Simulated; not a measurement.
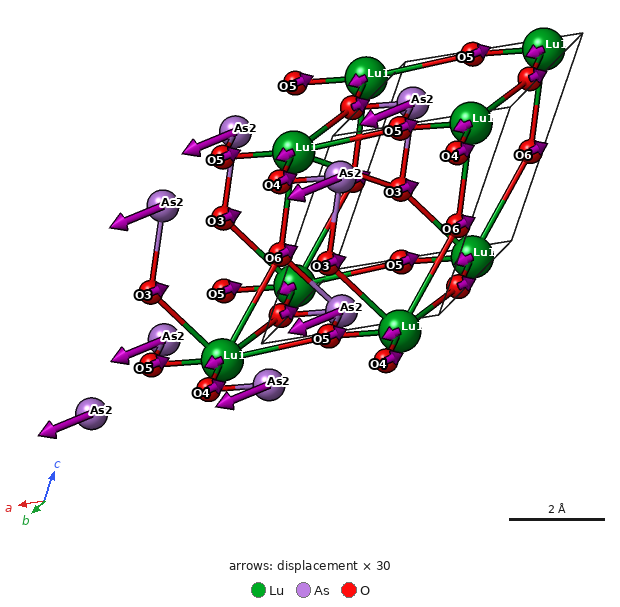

A relaxation of crystalline LuAsO₄ (built on the WOF4-79 type type). The starting structure is drawn; purple arrows show the displacements (the part carried along by the change of the cell is left out), magnified 30 times.

A ball-and-stick model of the cell of the calculation, repeated 2 × 2 × 1 with one cell outlined, seen from a free direction.

All numbers below come from an electronic-structure code, DFT, r2SCAN+rVV10, plane waves, PAW. Settings: plane-wave cutoff 500 eV; k-point mesh 6 × 6 × 6; occupations fermi dirac; smearing width 0.03 eV; no spin polarisation; cell and atoms relaxed; force threshold 0.01 eV/Å; at most 120 steps.

Question: Atoms of which element are displaced furthest, and by how much?

Answer: Arsenic: up to 0.043 Å, against 0.015 Å for lutetium.

Question: Describe the change and its energy.

Answer: Over 6 accepted moves (7 points after the start) the energy falls by 12.7 meV per cell of the calculation. Largest force component: 0.51 eV/Å at the start, 0.00057 eV/Å at the end. Pressure: −0.67 GPa at the start and 0.00 GPa at the end. The SCF was repeated once at an unchanged geometry on a basis and grid sized afresh for the cell, which shifted the energy by 0.3 meV per cell of the calculation at most. The atom that moves furthest relative to the cell is As2 (0.043 Å along [1 1 0]). Largest moves by element: As 0.043 Å, Lu 0.015 Å, O 0.014 Å. Cell: a = b = c 4.647 → 4.661 Å (+0.3 %), α 113.7° → 113.8°, β 113.7° → 113.8°, γ 101.3° → 101.0°. Volume +0.8 %. Near-neighbour distances that change, for instance: Lu1–O3 2.546 → 2.579 Å, As2–O3 1.852 → 1.831 Å, Lu1–As2 2.810 → 2.800 Å, Lu1–O3 (another image) 2.194 → 2.185 Å. Among the angles between lasting bonds that change: O3–As2–O6 124.5° → 127.4°, Lu1–O3–As2 125.2° → 127.2°. The space group stays I4mm (No. 107). The run took 100 s on 2 threads of AMD EPYC 7R13 Processor (Zen 3) (shared host), peak memory 0.92 GiB.
